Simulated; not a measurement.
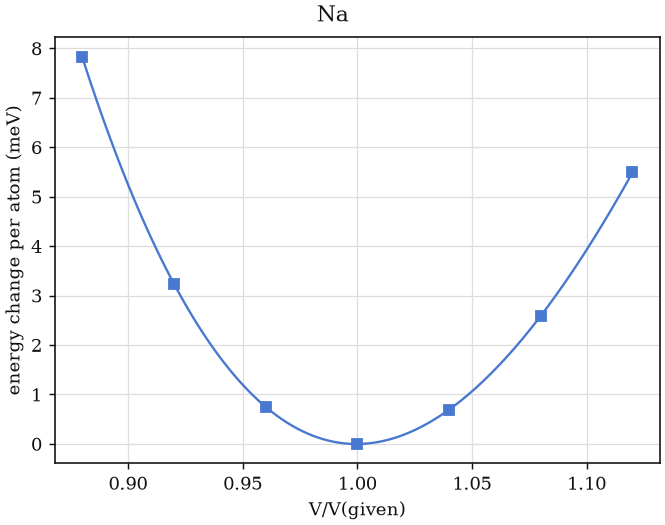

The picture above shows the energy change per atom against V/V(given) for Na, space group Fd-3m (No. 227).

The given structure:
```
Na
1.0
     0.00000    3.88386    3.88386
     3.88386    0.00000    3.88386
     3.88386    3.88386    0.00000
Na
2
Direct
  0.12500 0.12500 0.12500
  0.87500 0.87500 0.87500
```

Computed with an electronic-structure code: plane-wave DFT, scalar-relativistic PAW made under PBE with cores redone for the functional, no dispersion; the given relaxed cell is scaled uniformly, energy at zero smearing counts from the unscaled cell, pressure at the given Fermi-Dirac smearing is positive in compression. Level: RPBE, no spin polarisation.

wave cutoff 420 eV; smearing width 0.1 eV; k mesh 8×8×8.

V(given) is 58.59 Å³/atom.

This calculation gives: equilibrium volume 58.56 Å³/atom and bulk modulus 2.47 GPa.

Now the level changes from RPBE to BLYP, each curve being scaled from that level's own relaxed cell. How do these quantities change?

The equilibrium volume rises from 58.56 to 63.56 Å³/atom (+8.5 %) and the bulk modulus falls from 2.47 to 2.10 GPa (−15 %).

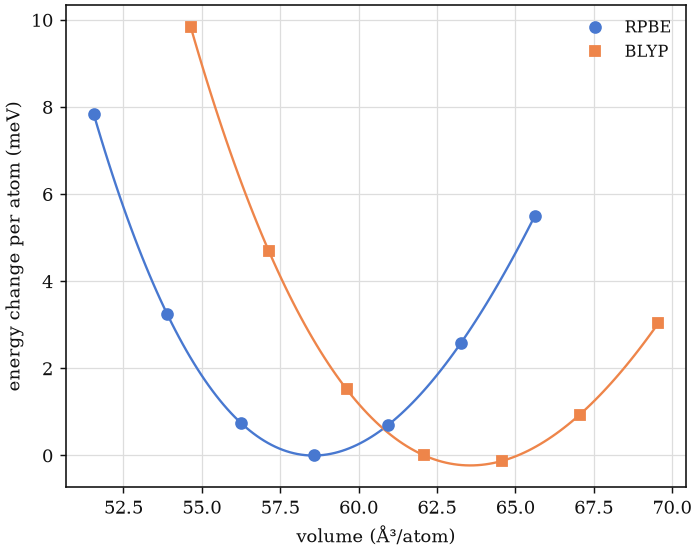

The two results together.

V0 and the bulk modulus come from third-order Birch–Murnaghan fits.

Wall-clock times with 2 atoms in the input: RPBE equation of state (7 runs), 0.95 to 1.7 s each on 2 threads (processor not recorded); BLYP equation of state (7 runs), 1.4 to 2.6 s each on 2 threads of Intel Xeon Platinum 8375C (Ice Lake). Each time covers all that its run computed. Some hosts were shared, and the program was a development build.
